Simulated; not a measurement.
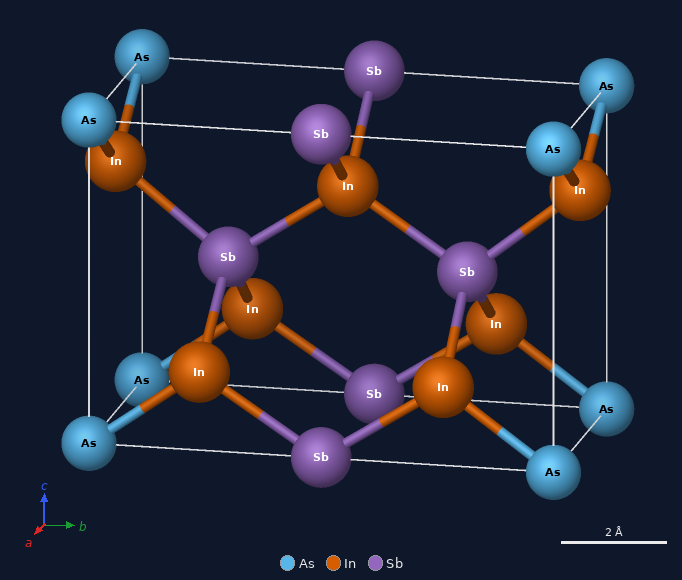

Drawn in the ball-and-stick manner and seen slightly off an axis. The conventional unit cell is drawn as a box.

In₄Sb₃As, space group Pmm2 (No. 25), a = 4.56 Å, b = 9.13 Å, c = 6.44 Å, α = 90.00°, β = 90.00°, γ = 90.00°.

Results below were computed with an electronic-structure code, difference of finished runs, DFT, HSE06, plane waves, PAW; the settings were an energy cutoff of 420 eV.

Predict the gap.

A semiconductor at this level, with a gap of 0.12 eV.

Starting structure: a structure type filled with these elements by a generator (whether the compound takes this form wasn't checked). Earlier steps of the study, as a rule a relaxation of our own, may have changed the cell and positions, so they can lie some per cent off the listed ones. It was the input of a calculation with the program.
